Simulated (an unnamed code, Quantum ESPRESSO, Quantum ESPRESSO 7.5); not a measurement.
# Ballistic transmission: Pd chain with a Cl atom bridging one bond

Wanted: the transmission near the Fermi level and the conductance of this junction: Pd chain with a Cl atom bridging one bond.

Calculated with Quantum ESPRESSO 7.5; plane-wave DFT, PBE, GBRV ultrasoft pseudopotentials (cross-check by the unnamed code with PAW datasets).

### Step 1. The structure

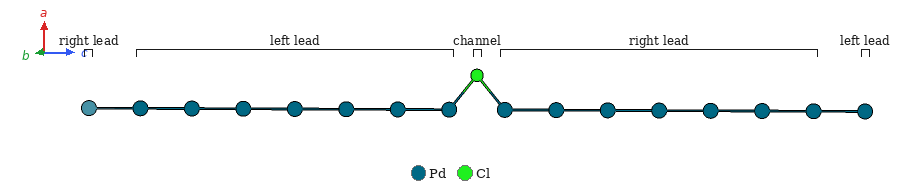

Start, viewed from the side, with the c axis across the page; palladium blue, chlorine green. Some periodic images of atoms are drawn too.

The cell holds 15 atoms: 14 Pd and 1 Cl. Its edges and angles: a = 7.500 Å, b = 7.500 Å, c = 35.200 Å, α = 90.0°, β = 90.0°, γ = 90.0°. Regions: left lead, 7 atoms (7 Pd); channel, 1 atom (1 Cl); right lead, 7 atoms (7 Pd). Vacuum lies along a and b. The structure is stacked along c, and the current runs across the ab planes.

This run has no spin polarisation although its electron count is odd. A spin-polarised state was not tried and may lie lower.

### Step 2. Self-consistent run

One periodic cell holds a stretch of lead, the junction and more lead; the atoms stay as built.

scf.in

```
&control
  prefix = 'scf'
  outdir = './out'
  pseudo_dir = './pseudo'
  calculation = 'scf'
  tprnfor = .true.
/
&system
  ibrav = 0
  nat = 15
  ntyp = 2
  ecutwfc = 34
  ecutrho = 170
  occupations = 'smearing'
  smearing = 'mv'
  degauss = 0.01
/
&electrons
  conv_thr = 1e-07
  mixing_beta = 0.25
  electron_maxstep = 120
  mixing_mode = 'local-TF'
/
ATOMIC_SPECIES
  Pd  106.4200  pd_pbe_v1.4.uspp.F.UPF
  Cl  35.4500  cl_pbe_v1.4.uspp.F.UPF
CELL_PARAMETERS angstrom
  7.50000000000000 0.00000000000000 0.00000000000000
  0.00000000000000 7.50000000000000 0.00000000000000
  0.00000000000000 0.00000000000000 35.20000000000000
ATOMIC_POSITIONS crystal
  Pd  0.500000000000 0.500000000000 0.000000000000
  Pd  0.500000000000 0.500000000000 0.071022727273
  Pd  0.500000000000 0.500000000000 0.142045454545
  Pd  0.500000000000 0.500000000000 0.213068181818
  Pd  0.500000000000 0.500000000000 0.284090909091
  Pd  0.500000000000 0.500000000000 0.355113636364
  Pd  0.500000000000 0.500000000000 0.426136363636
  Cl  0.720292693000 0.500000000000 0.464488636364
  Pd  0.500000000000 0.500000000000 0.502840909091
  Pd  0.500000000000 0.500000000000 0.573863636364
  Pd  0.500000000000 0.500000000000 0.644886363636
  Pd  0.500000000000 0.500000000000 0.715909090909
  Pd  0.500000000000 0.500000000000 0.786931818182
  Pd  0.500000000000 0.500000000000 0.857954545455
  Pd  0.500000000000 0.500000000000 0.928977272727
K_POINTS automatic
  1 1 3 0 0 0
```

Run with:

```bash
$ OMP_NUM_THREADS=1 mpirun -n 4 pw.x -nk 1 -in scf.in > scf.out
```

Log:

```text
Program PWSCF v.7.5 starts
[citation notice left out]

     Parallel version (MPI & OpenMP), running on       4 processor cores
     Number of MPI processes:                 4
     Threads/MPI process:                     1

     MPI processes distributed on     1 nodes
[...]
Current dimensions of program PWSCF are:
     Max number of different atomic species (ntypx) = 10
     Max number of k-points (npk) =  40000
     Max angular momentum in pseudopotentials (lmaxx) =  4
     Message from routine setup:
     using ibrav=0 with symmetry is DISCOURAGED, use correct ibrav instead

     R & G space division:  proc/nbgrp/npool/nimage =       4
     Subspace diagonalization in iterative solution of the eigenvalue problem:
     a serial algorithm will be used

     Parallelization info
     --------------------
     sticks:   dense  smooth     PW     G-vecs:    dense   smooth      PW
     Min         677     544    138               124989    89476   11390
     Max         678     545    139               125014    89493   11401
     Sum        2709    2177    553               499985   357935   45581

     Using Slab Decomposition

     bravais-lattice index     =            0
     lattice parameter (alat)  =      14.1729  a.u.
     unit-cell volume          =   13361.7023 (a.u.)^3
     number of atoms/cell      =           15
     number of atomic types    =            2
     number of electrons       =       231.00
     number of Kohn-Sham states=          139
     kinetic-energy cutoff     =      34.0000  Ry
     charge density cutoff     =     170.0000  Ry
     scf convergence threshold =      1.0E-07
     mixing beta               =       0.2500
     number of iterations used =            8  local-TF  mixing
     Exchange-correlation=  SLA  PW   PBX  PBC
                           (   1   4   3   4   0   0   0)

     celldm(1)=  14.172946  celldm(2)=   0.000000  celldm(3)=   0.000000
     celldm(4)=   0.000000  celldm(5)=   0.000000  celldm(6)=   0.000000

     crystal axes: (cart. coord. in units of alat)
               a(1) = (   1.000000   0.000000   0.000000 )
               a(2) = (   0.000000   1.000000   0.000000 )
               a(3) = (   0.000000   0.000000   4.693333 )

     reciprocal axes: (cart. coord. in units 2 pi/alat)
               b(1) = (  1.000000  0.000000  0.000000 )
               b(2) = (  0.000000  1.000000  0.000000 )
               b(3) = (  0.000000  0.000000  0.213068 )

     PseudoPot. # 1 for Pd read from file:
     ./pseudo/pd_pbe_v1.4.uspp.F.UPF
     Pseudo is Ultrasoft + core correction, Zval = 16.0
     Generated by new atomic code, or converted to UPF format
     Using radial grid of  887 points,  6 beta functions with:
                l(1) =   0
                l(2) =   0
                l(3) =   1
                l(4) =   1
                l(5) =   2
                l(6) =   2
     Q(r) pseudized with  8 coefficients,  rinner =    1.130   1.130   1.130
                                                       1.130   1.130

     PseudoPot. # 2 for Cl read from file:
     ./pseudo/cl_pbe_v1.4.uspp.F.UPF
     Pseudo is Ultrasoft + core correction, Zval =  7.0
     Generated by new atomic code, or converted to UPF format
     Using radial grid of  909 points,  6 beta functions with:
                l(1) =   0
                l(2) =   0
                l(3) =   1
                l(4) =   1
                l(5) =   2
                l(6) =   2
     Q(r) pseudized with  8 coefficients,  rinner =    1.300   1.300   1.300
                                                       1.300   1.300

     atomic species   valence    mass     pseudopotential
     Pd               16.00   106.42000     Pd( 1.00)
     Cl                7.00    35.45000     Cl( 1.00)

      2 Sym. Ops. (no inversion) found

   Cartesian axes

     site n.     atom                  positions (alat units)
         1        Pd     tau(   1) = (   0.5000000   0.5000000   0.0000000  )
         2        Pd     tau(   2) = (   0.5000000   0.5000000   0.3333333  )
         3        Pd     tau(   3) = (   0.5000000   0.5000000   0.6666667  )
         4        Pd     tau(   4) = (   0.5000000   0.5000000   1.0000000  )
         5        Pd     tau(   5) = (   0.5000000   0.5000000   1.3333333  )
         6        Pd     tau(   6) = (   0.5000000   0.5000000   1.6666667  )
         7        Pd     tau(   7) = (   0.5000000   0.5000000   2.0000000  )
         8        Cl     tau(   8) = (   0.7202927   0.5000000   2.1800000  )
         9        Pd     tau(   9) = (   0.5000000   0.5000000   2.3600000  )
        10        Pd     tau(  10) = (   0.5000000   0.5000000   2.6933333  )
        11        Pd     tau(  11) = (   0.5000000   0.5000000   3.0266667  )
        12        Pd     tau(  12) = (   0.5000000   0.5000000   3.3600000  )
        13        Pd     tau(  13) = (   0.5000000   0.5000000   3.6933333  )
        14        Pd     tau(  14) = (   0.5000000   0.5000000   4.0266667  )
        15        Pd     tau(  15) = (   0.5000000   0.5000000   4.3600000  )

     number of k points=     2  Marzari-Vanderbilt smearing, width (Ry)=  0.0100
                       cart. coord. in units 2pi/alat
        k(    1) = (   0.0000000   0.0000000   0.0000000), wk =   0.6666667
        k(    2) = (   0.0000000   0.0000000   0.0710227), wk =   1.3333333

     Dense  grid:   499985 G-vectors     FFT dimensions: (  60,  60, 288)

     Smooth grid:   357935 G-vectors     FFT dimensions: (  54,  54, 250)

     Estimated max dynamical RAM per process >     624.76 MB

     Estimated total dynamical RAM >       2.44 GB

     Initial potential from superposition of free atoms

     starting charge     223.9999, renormalised to     231.0000

     negative rho (up, down):  1.081E+00 0.000E+00
     Starting wfcs are  172 randomized atomic wfcs

     total cpu time spent up to now is        4.6 secs

     per-process dynamical memory:   174.7 Mb

     Self-consistent Calculation

     iteration #  1     ecut=    34.00 Ry     beta= 0.25
     Davidson diagonalization with overlap
     ethr =  1.00E-02,  avg # of iterations =  2.0

     negative rho (up, down):  1.437E+00 0.000E+00

     total cpu time spent up to now is       16.1 secs

     total energy              =   -2812.39602557 Ry
     estimated scf accuracy    <     167.75102850 Ry

     iteration #  2     ecut=    34.00 Ry     beta= 0.25
[...]
negative rho (up, down):  1.701E+00 0.000E+00

[...]
total energy              =   -2812.50677699 Ry
     estimated scf accuracy    <      20.41437091 Ry

[...]
iteration # 12     ecut=    34.00 Ry     beta= 0.25
[...]
negative rho (up, down):  1.106E+00 0.000E+00

[...]
total energy              =   -2812.61663487 Ry
     estimated scf accuracy    <       0.00324771 Ry

     iteration # 13     ecut=    34.00 Ry     beta= 0.25
[...]
negative rho (up, down):  1.081E+00 0.000E+00

[...]
total energy              =   -2812.61595995 Ry
     estimated scf accuracy    <       0.00115413 Ry

     iteration # 14     ecut=    34.00 Ry     beta= 0.25
[...]
c_bands:  2 eigenvalues not converged
[...]
negative rho (up, down):  1.071E+00 0.000E+00

[...]
total energy              =   -2812.61583578 Ry
     estimated scf accuracy    <       0.00212726 Ry

[...]
iteration # 17     ecut=    34.00 Ry     beta= 0.25
[...]
negative rho (up, down):  1.062E+00 0.000E+00

[...]
total energy              =   -2812.61564485 Ry
     estimated scf accuracy    <       0.00016429 Ry

     iteration # 18     ecut=    34.00 Ry     beta= 0.25
[...]
negative rho (up, down):  1.062E+00 0.000E+00

[...]
total energy              =   -2812.61567845 Ry
     estimated scf accuracy    <       0.00008084 Ry

     iteration # 19     ecut=    34.00 Ry     beta= 0.25
[...]
negative rho (up, down):  1.062E+00 0.000E+00

[...]
total energy              =   -2812.61567658 Ry
     estimated scf accuracy    <       0.00008269 Ry

     iteration # 20     ecut=    34.00 Ry     beta= 0.25
[...]
negative rho (up, down):  1.062E+00 0.000E+00

[...]
total energy              =   -2812.61568695 Ry
     estimated scf accuracy    <       0.00007831 Ry

     iteration # 21     ecut=    34.00 Ry     beta= 0.25
[...]
negative rho (up, down):  1.062E+00 0.000E+00

[...]
total energy              =   -2812.61568849 Ry
     estimated scf accuracy    <       0.00000558 Ry

     iteration # 22     ecut=    34.00 Ry     beta= 0.25
[...]
negative rho (up, down):  1.062E+00 0.000E+00

[...]
total energy              =   -2812.61568908 Ry
     estimated scf accuracy    <       0.00000058 Ry

     iteration # 23     ecut=    34.00 Ry     beta= 0.25
[...]
negative rho (up, down):  1.062E+00 0.000E+00

[...]
total energy              =   -2812.61568928 Ry
     estimated scf accuracy    <       0.00000011 Ry

     iteration # 24     ecut=    34.00 Ry     beta= 0.25
[...]
negative rho (up, down):  1.062E+00 0.000E+00

[...]
End of self-consistent calculation

          k = 0.0000 0.0000 0.0000 ( 44747 PWs)   bands (ev):

   -52.4733 -52.3720 -52.3696 -52.3410 -52.2778 -52.2106 -52.1642 -52.0900
   -52.0344 -51.9940 -51.9752 -51.9162 -51.8871 -51.8204 -51.7906 -51.7803
   -51.4926 -51.4793 -51.4632 -51.4631 -51.4481 -51.4479 -51.4196 -51.4092
   -51.4084 -51.4039 -51.3989 -51.3894 -51.3799 -51.3733 -51.3718 -51.3715
   -51.3694 -51.3691 -51.3685 -51.3563 -51.3367 -51.3367 -51.3087 -51.3086
   -51.3069 -51.3068 -18.8218  -8.4346  -8.1378  -7.0259  -6.8257  -6.6595
    -6.4787  -6.0656  -5.9520  -5.4019  -5.3963  -5.3267  -5.3182  -5.1961
    -5.1957  -5.1861  -5.1029  -5.0353  -5.0295  -4.8869  -4.7732  -4.6262
    -4.5921  -4.4535  -4.3530  -4.2032  -4.1922  -4.1321  -4.0593  -3.9697
    -3.9675  -3.9370  -3.9160  -3.9115  -3.8915  -3.8831  -3.8279  -3.8262
    -3.7841  -3.7547  -3.7272  -3.7240  -3.6616  -3.6250  -3.6210  -3.5848
    -3.5570  -3.5344  -3.5073  -3.4927  -3.4662  -3.4190  -3.4150  -3.4064
    -3.3980  -3.3525  -3.3361  -3.3261  -3.3228  -3.3120  -3.3077  -3.3009
    -3.2410  -3.2294  -3.2242  -3.1431  -3.1348  -3.0106  -2.9565  -2.8836
    -2.8603  -2.8336  -2.7804  -2.7563  -2.7126  -2.6456  -2.6356  -2.6089
    -2.5581  -2.2114  -2.0040  -1.4621  -1.1107  -0.3129  -0.0277   0.9270
     0.9373   1.0722   1.1143   1.1145   1.1975   1.2696   1.4978   1.6744
     1.7671   1.8665   1.9773

          k = 0.0000 0.0000 0.0710 ( 44760 PWs)   bands (ev):

   -52.4733 -52.3765 -52.3619 -52.3454 -52.2752 -52.2141 -52.1612 -52.0918
   -52.0293 -52.0072 -51.9594 -51.9286 -51.8803 -51.8229 -51.7878 -51.7819
   -51.4926 -51.4793 -51.4632 -51.4632 -51.4481 -51.4479 -51.4196 -51.4091
   -51.4085 -51.4039 -51.3990 -51.3894 -51.3799 -51.3734 -51.3718 -51.3715
   -51.3694 -51.3691 -51.3685 -51.3563 -51.3367 -51.3367 -51.3087 -51.3086
   -51.3069 -51.3068 -18.8218  -8.4346  -8.1378  -7.0259  -6.8226  -6.6782
    -6.4212  -6.2094  -5.7592  -5.4706  -5.4017  -5.3975  -5.3287  -5.3050
    -5.1882  -5.1790  -5.0508  -5.0117  -4.8509  -4.8476  -4.8208  -4.6546
    -4.5589  -4.5000  -4.3740  -4.3552  -4.1764  -4.1699  -4.0524  -3.9572
    -3.9167  -3.9114  -3.8900  -3.8861  -3.8341  -3.8270  -3.7930  -3.7921
    -3.7782  -3.7656  -3.7409  -3.7213  -3.7037  -3.6567  -3.6370  -3.5911
    -3.5877  -3.5508  -3.5274  -3.5069  -3.4977  -3.4519  -3.4298  -3.4243
    -3.3719  -3.3713  -3.3426  -3.3314  -3.3129  -3.3102  -3.2936  -3.2753
    -3.2457  -3.2167  -3.1563  -3.1418  -3.0740  -3.0205  -2.9959  -2.9338
    -2.8789  -2.8187  -2.7753  -2.7345  -2.6945  -2.6578  -2.6501  -2.6415
    -2.4762  -2.3006  -1.9117  -1.5614  -0.9883  -0.5175   0.2507   0.6772
     0.9471   0.9600   1.0763   1.1547   1.3365   1.3743   1.5480   1.5713
     1.7855   1.9839   1.9925

     the Fermi energy is    -2.7406 ev

!    total energy              =   -2812.61568936 Ry
     estimated scf accuracy    <       0.00000004 Ry
     smearing contrib. (-TS)   =      -0.00439225 Ry
     internal energy E=F+TS    =   -2812.61129711 Ry

     The total energy is F=E-TS. E is the sum of the following terms:
     one-electron contribution =   -3820.86409544 Ry
     hartree contribution      =    1936.61218289 Ry
     xc contribution           =    -446.81528698 Ry
     ewald contribution        =    -481.54409758 Ry

     convergence has been achieved in  24 iterations

     negative rho (up, down):  1.062E+00 0.000E+00

     Forces acting on atoms (cartesian axes, Ry/au):

     atom    1 type  1   force =    -0.00033695    0.00000000    0.00107687
     atom    2 type  1   force =     0.00012443    0.00000000    0.00174308
     atom    3 type  1   force =    -0.00022289    0.00000000   -0.00063219
     atom    4 type  1   force =     0.00001141    0.00000000   -0.00104596
     atom    5 type  1   force =     0.00113398    0.00000000   -0.00297605
     atom    6 type  1   force =     0.00216068    0.00000000   -0.01391175
     atom    7 type  1   force =    -0.05763768    0.00000000   -0.03577310
     atom    8 type  2   force =     0.10953083    0.00000000    0.00004831
     atom    9 type  1   force =    -0.05763526    0.00000000    0.03583490
     atom   10 type  1   force =     0.00216032    0.00000000    0.01382937
     atom   11 type  1   force =     0.00113299    0.00000000    0.00302688
     atom   12 type  1   force =     0.00001268    0.00000000    0.00097420
     atom   13 type  1   force =    -0.00022181    0.00000000    0.00067958
     atom   14 type  1   force =     0.00012536    0.00000000   -0.00180024
     atom   15 type  1   force =    -0.00033810    0.00000000   -0.00107390

     Total force =     0.147076     Total SCF correction =     0.000384

[...]
=------------------------------------------------------------------------------=
   JOB DONE.
=------------------------------------------------------------------------------=
```

It took 4.1 min on 4 MPI ranks of Arm Neoverse V2, shared host; peak memory 2.5 GiB; 16 min of CPU time.

Read from the output:

| Property | Result |
| --- | --- |
| free energy | -38267.5859 eV |
| Fermi energy | -2.741 eV |

The program's own clock; routines nest. Time by routine:

```tsv
routine	wall time (s)	calls
PWSCF	246.7	1
electrons	239.4	1
c_bands	163.5	24
cegterg	160.9	48
h_psi	92.38	212
fftw	71.33	35452
vloc_psi	62.37	212
sum_band	41.56	24
calbec	22.4	268
newd	18.6	25
h_psi:calbec	14.63	212
add_vuspsi	14.54	212
s_psi	14.49	212
mix_rho	14.18	24
```

The run needed 24 iterations to bring the estimated error under 1e-07 Ry; the largest force on any atom, held or free, is 2.82 eV/Å.

(Continued in part 2 of 4.)

[Logs are printed without paths, hosts, clocks, repeated set-up lines and the standing remarks that a program may print on its own settings, such as how far it seeks lower states.]

[Hosts, paths, dates, database ids (printed as entryN), source tags and the programs' standing remarks are cut or masked in the printed files.]

[Maps of the electrostatic potential energy from the unnamed code leave out the sawtooth potential of an applied field or a dipole correction, so their vacuum need not be flat; planar profiles and work functions include it.]
